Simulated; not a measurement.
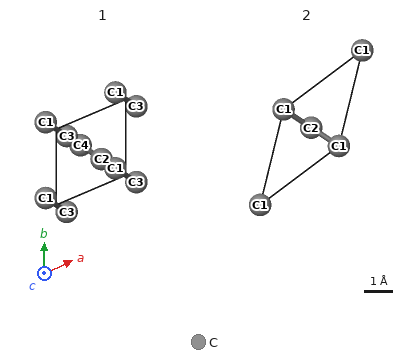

Two geometries of solid C (built on the iodine_64 type) (coarse preliminary run), drawn at one scale. One is the start of a relaxation, the other its converged end. Style: ball-and-stick. Shown: the cell of the calculation, along the c axis.

All numbers below come from DFT r2SCAN, scalar-relativistic, plane waves, PAW. (plane-wave cutoff 500 eV; k-point mesh 6 × 6 × 4; occupations gaussian; smearing width 0.1 eV; no spin polarisation; cell and atoms relaxed; force threshold 0.04 eV/Å; at most 70 steps)

Q: Which of the two is the end point?

A: Structure 2 is the relaxed one. Case: iodine type (Cmce, No. 64). After 16 accepted moves (18 points after the start) the energy has fallen by 4589 meV per atom. Largest force component: 2.3 eV/Å at the start, 0.0048 eV/Å at the end. The pressure goes from −36.48 to −0.11 GPa. The SCF was repeated twice at an unchanged geometry on a basis and grid sized afresh for the cell, which shifted the energy by 16.0 meV per atom at most. The largest moves relative to the cell, 0.43 Å, are those of C1, C2, C3 and C4. C3 goes along [−3 3 −1]. Cell: a = b 2.807 → 3.642 Å (+29.7 %), c 6.314 → 4.256 Å (−32.6 %), γ 66.9° → 39.4°. Volume −21.7 %. Among the contacts that change: C1–C4 2.284 → 1.418 Å, C1–C3 1.745 → 1.421 Å. New near contacts form: C1–C4 (2.28 → 1.42 Å), C2–C3 (2.28 → 1.42 Å). The space group (tolerance 0.01 Å) goes from Cmce (No. 64) to Fmmm (No. 69). The run took of the order of 28 core-seconds on a shared host.
